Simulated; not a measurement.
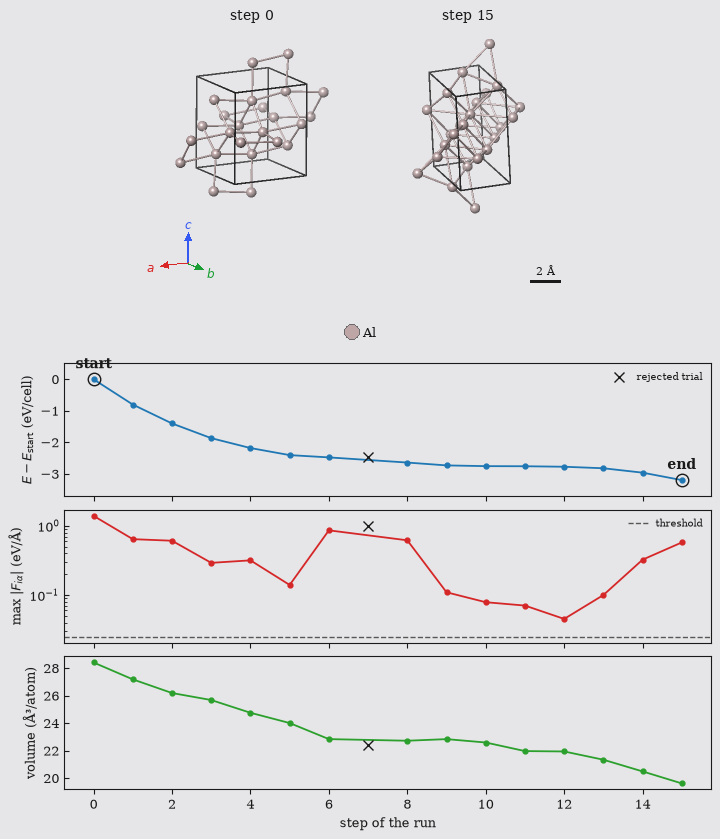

First and last geometry of a relaxation of solid Al (a generated structure, set up in P1) (coarse preliminary run), with the history of the run. The picture is a ball-and-stick view of the cell of the calculation, seen from a free direction.

Level of theory: DFT PBE, scalar-relativistic, plane waves, PAW. (plane-wave cutoff 420 eV; k-point mesh 4 × 4 × 4; occupations gaussian; smearing width 0.2 eV; no spin polarisation; cell and atoms relaxed; force threshold 0.025 eV/Å; at most 60 steps)

> What do the curves and the structures tell?

The run was cut off at its time limit before it had confirmed the relaxation, so the last structure need not be the relaxed one. The energy falls by 3.192 eV per cell of the calculation in 14 accepted moves (15 points after the start). The largest force component goes from 1.4 to 0.58 eV/Å. The pressure goes from −0.28 to −0.06 GPa. The line search rejected the trial step at point 7 of the run, counted from 0. The atom that moves furthest relative to the cell is an Al atom (1.28 Å along [1 0 1]). The volume changes by −31.0 %, with a 5.544 → 4.277 Å (−22.8 %), b 6.459 → 6.126 Å (−5.2 %), c 6.372 → 6.473 Å (+1.6 %), α 88.9° → 98.8°, β 90.8° → 89.3°, γ 85.5° → 69.9°. Near-neighbour distances that change, for instance: Al–Al 5.876 → 2.750 Å, Al–Al 5.605 → 2.756 Å, Al–Al 4.537 → 2.928 Å, Al–Al 4.374 → 2.817 Å. Bond angles that change, for instance: Al–Al–Al 169.5° → 94.2°, Al–Al–Al 165.2° → 93.1°, Al–Al–Al 167.4° → 99.5°. The space group stays P1 (No. 1).

Timing: the PBE cell relaxation behind this (8 atoms in its input) was stopped at its time limit after 3.6 min of wall time on one thread of Intel Xeon Platinum 8259CL (Skylake/Cascade Lake), with a peak memory of 0.55 GiB. The command was `dft run input.yaml --threads 1 --pin off --max-ram 2560MiB --backend cpu --events-out ev --progress --plain --runs-dir out`. The host was shared, and the program was a development build.
